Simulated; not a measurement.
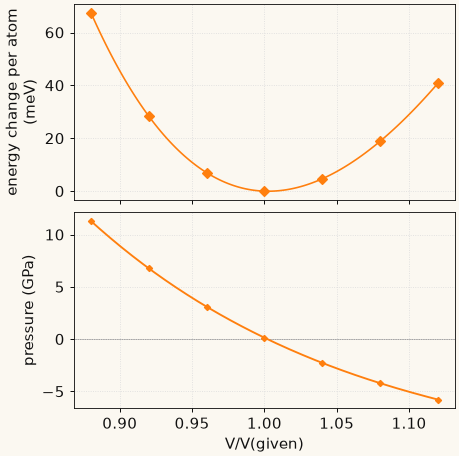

How it was computed, with an electronic-structure code: plane-wave DFT, scalar-relativistic PAW made under PBE with cores redone for the functional, no dispersion; the given relaxed cell is scaled uniformly, energy at zero smearing counts from the unscaled cell, pressure at the given Fermi-Dirac smearing is positive in compression. Level: revPBE, no spin polarisation.

wave cutoff 420 eV; smearing width 0.1 eV; k mesh 9×9×12.

The given structure:
```
CELL_PARAMETERS angstrom
4.60503 0.00000 0.00000
-2.30251 3.98807 0.00000
0.00000 0.00000 2.85028
ATOMIC_POSITIONS crystal
Al 0.00000 0.00000 0.00000
Al 0.33333 0.66667 0.50000
Al 0.66667 0.33333 0.50000
```

Caption: Energy change per atom and pressure against V/V(given) for Al, space group P6/mmm (No. 191).

V(given) is 17.45 Å³/atom.

A third-order Birch–Murnaghan fit gives V0 = 17.49 Å³/atom, B0 = 66.1 GPa and B′ = 4.2. The energy change per atom is 67.53 meV at V/V(given) 0.88 and 40.82 meV at 1.12; the lowest computed point is at V/V(given) 1.00 (0.00 meV), and no other minimum shows. The pressure falls from 11.31 GPa at V/V(given) 0.88 to −5.78 GPa at 1.12, and changes sign near 1.00.

Run times: 7 timed runs behind this (revPBE equation of state; inputs of 3 atoms) took 1 to 1.5 s of wall time each (median 1.1 s), on 2 threads of Arm Neoverse V2. Launch command: `dft run input.yaml --threads 2 --pin off --max-ram 5120MiB --backend cpu --events-out ev --progress --plain --runs-dir out`. The hosts were shared, and the program was a development build.
